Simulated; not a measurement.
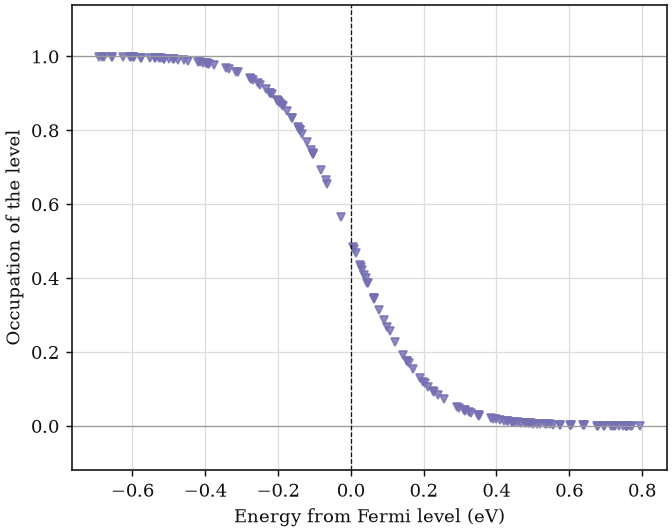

Occupations of the one-electron levels of the k mesh against their energy, from a run on GdCu5, space group P1 (No. 1), 6 atoms in the cell, with the program.

Question: Which smearing scheme was used (Fermi-Dirac, Gaussian, Methfessel-Paxton or cold), and about what width?

Answer: Fermi-Dirac smearing with a width of 0.1 eV. The occupations stay between 0 and 1 and have long exponential tails; the slope at the Fermi level is 1/(4 × width).

The run behind this (6 atoms in its input) took 1.7 min on one thread of Intel Xeon Platinum 8259CL (Skylake/Cascade Lake), with a peak memory of 0.79 GiB. The host was shared with other jobs. The program was a development build.
